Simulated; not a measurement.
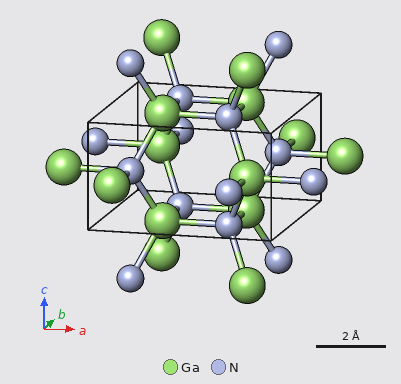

The crystal in a ball-and-stick representation, seen slightly off an axis. The simulation cell is outlined; an atom on or near a face, edge or corner is repeated at each equivalent position. Bonds that leave the box are completed with the atoms at their other ends.

Full input:
```yaml
crystal:
  lattice:
    - [5.5349385, 0.0, 0.0]
    - [0.0, 5.5349385, 0.0]
    - [0.0, 0.0, 3.2141443]
  atoms:
    - { symbol: Ga, position: [0.679402, 0.679402, 0.0] }
    - { symbol: Ga, position: [0.179402, 0.820598, 0.5] }
    - { symbol: Ga, position: [0.820598, 0.179402, 0.5] }
    - { symbol: Ga, position: [0.320598, 0.320598, 0.0] }
    - { symbol: "N", position: [0.817802, 0.817802, 0.5] }
    - { symbol: "N", position: [0.182198, 0.182198, 0.5] }
    - { symbol: "N", position: [0.682198, 0.317802, 0.0] }
    - { symbol: "N", position: [0.317802, 0.682198, 0.0] }
basis:
  ecutwfc: 420
kpoints:
  mp_grid: { grid: [6, 6, 8] }
  band_path:
    path:
      - [[0.0, 0.0, 0.0], [0.0, 0.5, 0.0], [0.5, 0.5, 0.0], [0.0, 0.0, 0.0], [0.0, 0.0, 0.5], [0.0, 0.5, 0.5], [0.5, 0.5, 0.5], [0.0, 0.0, 0.5]]
      - [[0.0, 0.5, 0.0], [0.0, 0.5, 0.5]]
      - [[0.5, 0.5, 0.0], [0.5, 0.5, 0.5]]
    npoints: 14
hamiltonian:
  xc: pbe
scf:
  occupations: { method: gaussian, width: 0.02 }
  n_extra_bands: 20
output:
  forces: true
  stress: true
  eigenvalues: true
  populations: true
  dos: { projected: true, de: 0.02, nscf_kmesh: { grid: [9, 9, 12] } }
  bader: true
  write_density: true
  write_potential: true
  elf: true
  volumetric_format: npy
```
Run as:
```sh
dft run input.yaml --threads 4 --pin off --max-ram 8192MiB --backend cpu --events-out ev --progress --plain --runs-dir out
```

All computed values are from DFT PBE, scalar-relativistic, plane waves, PAW. Settings: a kinetic-energy cutoff of 420 eV, 6×6×8 k-points, Gaussian smearing of 0.02 eV, no spin polarisation.

> Predict the Bader charges.

Ga +1.56 e; N -1.56 e.

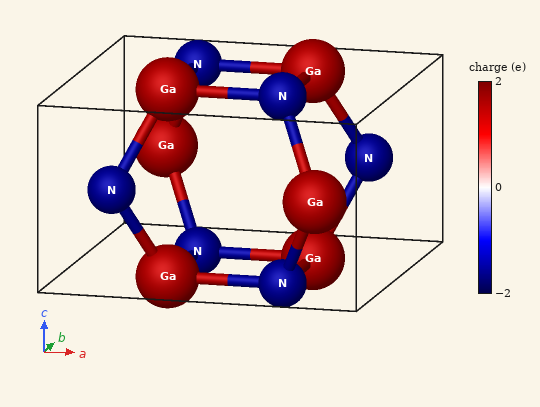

The atoms coloured by those charges.

It goes back to a structure type filled with these elements by a generator (whether the compound takes this form wasn't checked). Earlier steps of the study may have refined or changed the cell and positions. It went into a calculation with the program.

Run time: the PBE single point behind this (8 atoms in its input) took 36 s of wall time on 4 threads of Arm Neoverse V1, with a peak memory of 0.7 GiB. The host was shared, and the program was a development build.
